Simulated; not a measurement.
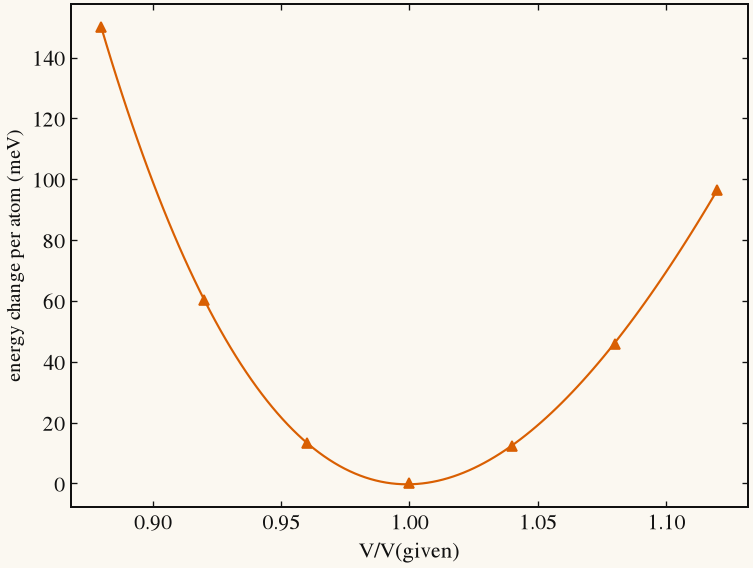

The figure shows the energy change per atom against V/V(given) for Mn, space group Im-3m (No. 229).

Starting cell:
```cif
data_structure
_symmetry_space_group_name_H-M 'P 1'
_symmetry_Int_Tables_number 1
_cell_length_a 2.4206
_cell_length_b 2.4206
_cell_length_c 2.4206
_cell_angle_alpha 109.471
_cell_angle_beta 109.471
_cell_angle_gamma 109.471
_cell_volume 10.92
loop_
_atom_site_label
_atom_site_type_symbol
_atom_site_fract_x
_atom_site_fract_y
_atom_site_fract_z
_atom_site_occupancy
Mn1 Mn 0.00000 0.00000 0.00000 1
```

Method: plane-wave DFT, scalar-relativistic PAW made under PBE with cores redone for the functional, no dispersion; the given relaxed cell is scaled uniformly, energy at zero smearing counts from the unscaled cell, pressure at the given Fermi-Dirac smearing is positive in compression. Level: PBE, spin-polarised. The state reached is ferromagnetic.

```
       setting     value
   wave cutoff    420 eV
smearing width   0.05 eV
        k mesh  18×18×18
```

V(given) is 10.92 Å³/atom.

This calculation gives: equilibrium volume 10.91 Å³/atom and bulk modulus 242 GPa.

Now the level changes from PBE to r2SCAN, each curve being scaled from that level's own relaxed cell. The second calculation uses wave cutoff 500 eV. Predict the effect.

The equilibrium volume falls from 10.91 to 10.80 Å³/atom (−1.0 %) and the bulk modulus rises from 242 to 261 GPa (+7.9 %).

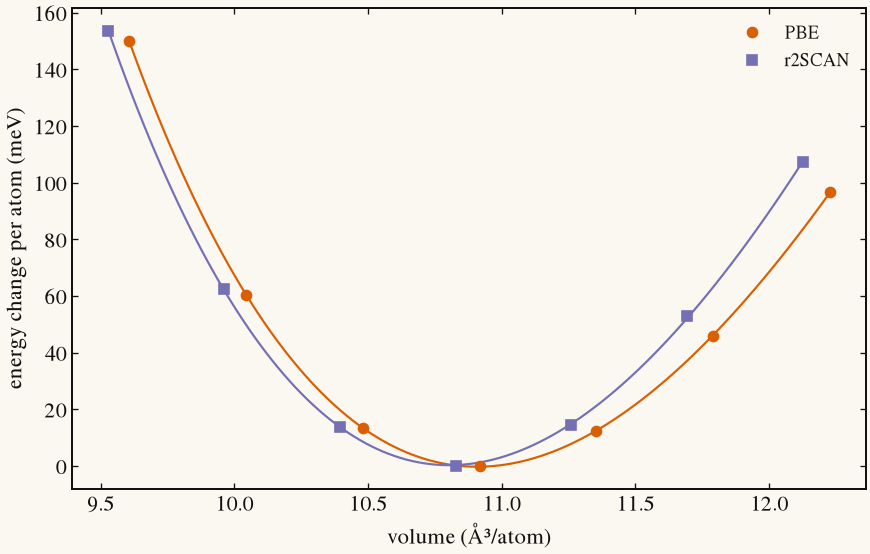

The two results together.

For both, limits of the calculation: search for a lower magnetic state is off.

V0 and the bulk modulus come from third-order Birch–Murnaghan fits.

Wall-clock times: PBE equation of state (7 runs), 8.6 to 13 s each; r2SCAN equation of state (7 runs), 19 to 29 s each. They ran on one thread of Intel Xeon Platinum 8259CL (Skylake/Cascade Lake). Launch command: `dft run input.yaml --threads 1 --pin off --max-ram 3584MiB --backend cpu --events-out ev --progress --plain --runs-dir out`. The times give a sense of scale, and aren't a controlled comparison. The hosts were shared with other jobs. The program was a development build.
